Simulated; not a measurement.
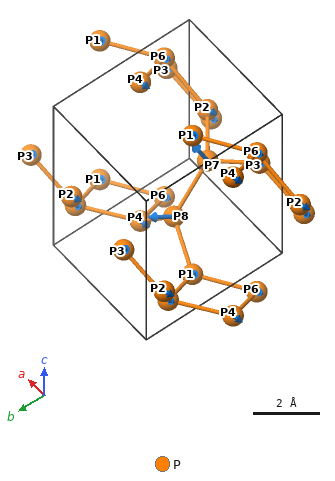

This is a relaxation of a crystal of P (a generated structure, set up in Amm2) (coarse preliminary run). The starting structure is drawn; blue arrows show the displacements (the part carried along by the change of the cell is left out), at their true length.

The picture is a ball-and-stick view of the cell of the calculation, seen from a free direction.

All numbers below come from an electronic-structure code, DFT PBE, scalar-relativistic, plane waves, PAW.

Input
```yaml
crystal:
  lattice:
    - [6.15423411, 0.0, 0.0]
    - [0.0, 4.13219927, 2.8542908]
    - [0.0, -4.13219927, 2.8542908]
  atoms:
    - { symbol: P, position: [0.21897726, 0.51023861, 0.01683373] }
    - { symbol: P, position: [0.78102274, 0.01683373, 0.51023861] }
    - { symbol: P, position: [0.21897726, 0.01683373, 0.51023861] }
    - { symbol: P, position: [0.78102274, 0.51023861, 0.01683373] }
    - { symbol: P, position: [0.0, 0.83828013, 0.18568576] }
    - { symbol: P, position: [0.0, 0.18568576, 0.83828013] }
    - { symbol: P, position: [0.5, 0.20636464, 0.45410223] }
    - { symbol: P, position: [0.5, 0.45410223, 0.20636464] }
basis:
  ecutwfc: 420
kpoints:
  mp_grid: { grid: [4, 4, 4] }
hamiltonian:
  xc: pbe
scf:
  occupations: { method: gaussian, width: 0.1 }
  lower_state_search: "off"
output:
  forces: true
  stress: true
  eigenvalues: true
relax:
  adjacent_minimum: "off"
  f_tol: 0.04
  max_steps: 70
  cell: { stress_tol: 0.4 }
```

Run as
```bash
dft run input.yaml --threads 1 --pin off --max-ram 2560MiB --backend cpu --events-out ev --progress --plain --runs-dir out
```

Question: Describe the change and its energy.

Answer: The largest moves relative to the cell, 0.94 Å, are those of P7 and P8. P7 goes along [0 1 2]. Cell: a 6.154 → 6.477 Å (+5.2 %), b = c 5.022 → 4.633 Å (−7.8 %), α 110.7° → 91.8°. Volume −4.3 %. Among the contacts that change: P1–P7 3.202 → 2.343 Å, P5–P6 2.871 → 2.305 Å, P1–P4 2.695 → 3.238 Å, P1–P3 2.855 → 3.225 Å. Among the angles between lasting bonds that change: P5–P1–P8 125.7° → 93.0°, P6–P1–P8 122.6° → 154.7°, P2–P7–P3 115.8° → 87.6°. The space group (tolerance 0.01 Å) goes from Amm2 (No. 38) to Fmmm (No. 69). After 13 accepted moves (15 points after the start) the energy has fallen by 5.269 eV per cell of the calculation. Largest force component: 2.7 eV/Å at the start, 0.007 eV/Å at the end. The pressure goes from 26.85 to 0.17 GPa. The line search rejected the trial step at point 13 of the run, counted from 0. At 1 point the geometry stayed and the basis and grid were re-selected for the new cell (energy shift of 16.2 meV per cell of the calculation at most each time).

The PBE cell relaxation behind this (8 atoms in its input) took 2.6 min (wall time) on one thread of Arm Neoverse V1, with a peak memory of 0.36 GiB. The host was shared with other jobs. The program was a development build.
